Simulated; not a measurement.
# Single-point calculation of BN

BN (slab, 2 atoms in the cell), computed with DFT, LDA, plane waves, PAW, no spin polarisation.

The geometry comes from this level: r2SCAN. It belongs to a series of runs on one base structure; here: drawn settings.

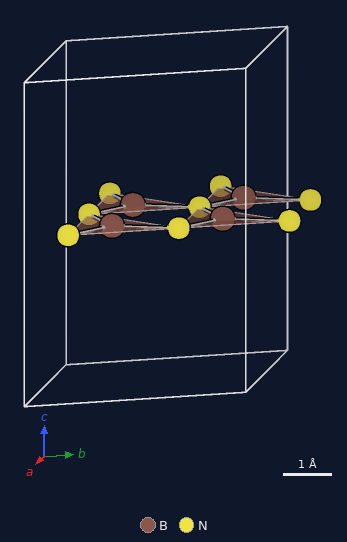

*The structure (polyhedral view of the 2 × 2 repeat of the cell, with the vacuum cut short, seen slightly off an axis; polyhedra are completed across the faces of the cell).*

Input
```yaml
crystal:
  lattice:
    - [2.5000677424, 0.0, 0.0]
    - [-1.2500338712, 2.1651221761, 0.0]
    - [0.0, 0.0, 24.6]
  atoms:
    - { symbol: B, position: [0.3333333333, 0.6666666667, 0.3333333333] }
    - { symbol: "N", position: [0.6666666667, 0.3333333333, 0.3333333333] }
  periodic: [true, true, false]
kpoints:
  mp_grid: { grid: [6, 6, 1] }
hamiltonian:
  xc: lda
scf:
  occupations: { method: fixed }
output:
  optics:
    e_range: [0.5, 30]
    de: 0.05
    sigma: 0.25
    scissors: 0
    scheme: gaussian
    bands: auto
    kdotp_interpolation: "off"
```

Run as:
```bash
dft run input.yaml --threads 4 --pin off --max-ram 5529MiB --backend cpu --events-out ev --progress --plain --runs-dir out
```

Log
```
Engine: dft, aarch64-unknown-linux-gnu
Pseudopotentials: kind: paw
Pseudopotential: B, paw, valence charge 3, recommended cutoff 420 eV (normal), B.paw
Pseudopotential: N, paw, valence charge 5, recommended cutoff 420 eV (normal), N.paw
Functional definition: SPW92
  exchange = slater_x
  correlation = pw_c
Crystal: 2 atoms, lattice volume = 133.159 Å³
Basis set: ecut = 420 eV, 2585 PW (Γ)
Bands: 8, of which v1, the nominal top of the filled ones, is band 4 counted from 1 (3 counted from 0)
Symmetry: 12 space group operations
Space group: P-6m2 (ITA 187), of the structure as read, at distance tolerance 5.1e-5 Å
k-points: 7 of 36 (time reversal used)
Non-local potential: B, projectors of the file, l = 0: 2, l = 1: 2, l = 2: 1
Non-local potential: N, projectors of the file, l = 0: 2, l = 1: 2, l = 2: 1
PAW form: soft (Blöchl's): semilocal exchange-correlation on the pseudo side does not see the compensation charge
PAW frozen core: B, regenerated for the run's functional, and the local potential with it (the file was generated under x = pbe(κ = 0.804, μ = 0.2195149727645171), c = pbe(β = 0.06672455060314922))
PAW frozen core: N, regenerated for the run's functional, and the local potential with it (the file was generated under x = pbe(κ = 0.804, μ = 0.2195149727645171), c = pbe(β = 0.06672455060314922))
PAW one-centre angular grid: B, 110 points (default); XC on 64 Gauss nodes
PAW one-centre angular grid: N, 110 points (default); XC on 64 Gauss nodes
Initial density: superposition of atomic densities (neutral atoms: chi_scale 0, normalization atom), corrected by the library's trained network
Initial wavefunctions: pseudopotential atomic-orbital guess
Functional: x = slater, c = lda
SCF iter   1: F=—  HF=-526.291784 eV  |F-HF|=—  |Δ(HF+E_count)|=         —  Δρ=3.63e-3  dr2=1.25e-2  ethr=1.77e-3  ⟨swp⟩=6.0  Hψ=397  notcnv=0  defer=14
preconditioner: auto → none  [insulator: Δε(μ)=4.450 eV  Ē_g=15.788 eV  n_scr=12 (ndim 8)  ℏωp=9.1 eV  f_vac=0.822  ε∞_Penn≈1.3]
SCF iter   2: F=—  HF=-526.289723 eV  |F-HF|=—  |Δ(HF+E_count)|=   2.06e-3  Δρ=1.63e-3  dr2=1.67e-3  ethr=1.56e-4  ⟨swp⟩=3.0  Hψ=161  notcnv=0  defer=14
SCF iter   3: F=—  HF=-526.289502 eV  |F-HF|=—  |Δ(HF+E_count)|=   2.21e-4  Δρ=6.95e-4  dr2=2.51e-4  ethr=2.09e-5  ⟨swp⟩=3.6  Hψ=119  notcnv=0  defer=14
SCF iter   4: F=—  HF=-526.289643 eV  |F-HF|=—  |Δ(HF+E_count)|=   1.41e-4  Δρ=1.36e-4  dr2=1.01e-5  ethr=3.14e-6  ⟨swp⟩=4.0  Hψ=111  notcnv=0  defer=14
SCF iter   5: F=—  HF=-526.289660 eV  |F-HF|=—  |Δ(HF+E_count)|=   1.73e-5  Δρ=1.65e-5  dr2=2.27e-7  ethr=1.27e-7  ⟨swp⟩=3.0  Hψ=94  notcnv=0  defer=14
SCF iter   6: F=—  HF=-526.289663 eV  |F-HF|=—  |Δ(HF+E_count)|=   3.49e-6  Δρ=1.98e-6  dr2=3.11e-9  ethr=2.84e-9  ⟨swp⟩=2.9  Hψ=102  notcnv=0  defer=14
SCF iter   7: F=—  HF=-526.289664 eV  |F-HF|=—  |Δ(HF+E_count)|=   7.47e-8  Δρ=6.06e-7  dr2=2.61e-10  ethr=3.89e-11  ⟨swp⟩=3.1  Hψ=106  notcnv=0  defer=14
SCF iter   8: F=-526.289664 eV  HF=-526.289664 eV  |F-HF|=4.55e-12  |Δ(HF+E_count)|=  1.26e-10  Δρ=7.44e-8  dr2=3.82e-12  ethr=1.00e-12  ⟨swp⟩=9.7  Hψ=439  notcnv=0
SCF 1 converged in 8 iterations: F = -526.289664 eV  dr2 = 3.82e-12
  greatest PAW one-centre occupation: 0.791 electrons in one spin orbital (limit 2), on the N atom at site 1 (counted from 0), in its partial waves of l = 0
```

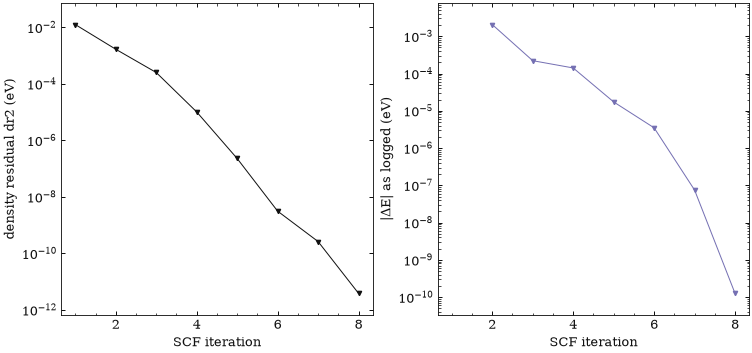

*Convergence of the self-consistent field: density residual dr2 and size of the energy change against the SCF iteration.*

The residual falls at every step.

```
NSCF: frozen V_eff on 7 k-points
NSCF: frozen V_eff on 1 k-points
NSCF: frozen V_eff on 1 k-points
NSCF: frozen V_eff on 1 k-points
output.optics: what the bands over the 51 summed would add to eps1, eps2 and the energy-loss function is held between a lower and an upper bound (5 Lanczos steps). eps1, eps2 and their loss function (loss_summed_bands) are given on every row as the summed bands alone make them. Along an axis, on a row where the two bounds hold the loss function to about 1 % of the greater of itself and 0.5 % of |1/eps|, its cell (loss_completed) is given, with the completed eps1 and eps2 that it is formed of (a cell that is left empty reads nan in the table and null in the record). The two bounds hold it so along every axis on 547 of the 581 rows up to 29.500 eV; on the other 34, the lowest at 27.850 eV, those cells are left empty along some axis; the steps ended with no reported row up to 23.351 eV left empty. On the 10 rows over 29.500 eV nothing is bounded, since the transitions into the bands left out begin about there (or, of a sum inside the cells of its k-points, the levels that a coarse mesh gives there end: a denser output.optics.nscf_kmesh lifts that): those cells are left empty. Raising spectra_wanted_up_to in output.optics.bands (a deck at auto types it in the place of auto) sums more bands, as far as basis.ecutwfc holds them, which as a rule lifts that energy. The run works to bound the rows up to 23.351 eV and no higher ones: a peak of the loss function over that energy may be left empty with no warning. To have the run work for it, set output.optics.bands.spectra_wanted_up_to to a higher energy. perfect_screening_sum, loss_f_sum_n_eff and, beside carriers, perfect_screening_limit are those of loss_summed_bands: over the bounded function the two sums would run over rows that are not all bounded, and lack what the bands left out lay past the top of the energy grid. Bounded is said of the bands left out alone, which are those that the basis at basis.ecutwfc holds: it says nothing of that cutoff, of the k-point mesh, of what the sum inside its cells errs by (eps2_relative_error), of the factors of all_electron_strengths, nor of how far the SCF is converged
SCF converged after 8 iterations
Free energy (F): -526.289664 eV
Harris-Foulkes:  -526.289664 eV  (|F-HF|=4.55e-12)
Internal energy: -526.289664 eV  (E = F + TS)
E sigma→0 (E₀):  -526.289664 eV
Fermi energy:    -6.105203 eV
--- Per-component energies (eV) ---
  E_band       = -105.606016
  E_kinetic    = 182.984460
  E_local      = -6249.771053  (includes V_loc(G=0)·N_el)
  E_nonlocal   = 59.876075
  E_hartree    = 3019.528147
  E_xc         = -90.912314
  E_vxc        = -113.358208  (∫ρ·V_xc dr)
  E_paw        = -191.767658  (= ΣΔE_a)
  E_vpaw       = -24.393690  (= ΣTr[D̂ρ^β])
  E_aug_tail   = 0.000094  (compensation charges beyond the density's cutoff)
  E_ewald      = 2743.646706
  E_core_change = 0.125878  (= ΣΔE_core)
  E_smearing   = -0.000000  (= −TS)
  E_closure    = -0.000000  (closes the sum)
  Σ components = -526.289664   (vs F -526.289664, Δ=0.00e0)
--- Band table (eV; the first three rows and the last of 7) ---
  k-point 0: bands = ["-23.5924", "-11.4401", "-7.4523", "-7.4523", "-1.2981 (-1.2982°)", "-0.2389 (-0.2484°)", "0.3819", "0.6267"]
  k-point 1: bands = ["-23.0637", "-10.7231", "-9.3970", "-8.3483", "-0.4063 (-0.4064°)", "0.5911 (0.5849°)", "1.2724", "1.4794"]
  k-point 2: bands = ["-21.6365", "-12.9491", "-9.7152", "-8.7535", "0.8743", "2.0359 (2.0359°)", "3.4886", "3.8668"]
  k-point 6: bands = ["-19.8682", "-14.1099", "-13.1846", "-6.1052", "-1.5275", "6.0646", "7.2264", "8.4143"]
  ° read free of the cell's end (the report's vacuum.weakly_bound_levels)
```

Summary

- outcome: converged
- electrons treated: 8
- free energy: −526.2897 eV
- Fermi energy: −6.105 eV
- gap on the k-point mesh: 4.58 eV
- hardware: 4 threads of Arm Neoverse V2, 24 GiB of memory available, shared host
- wall time: 2 s (CPU time 6.2 s)
- peak memory: 0.4 GiB

Settings chosen away from the usual ones: drawn settings.
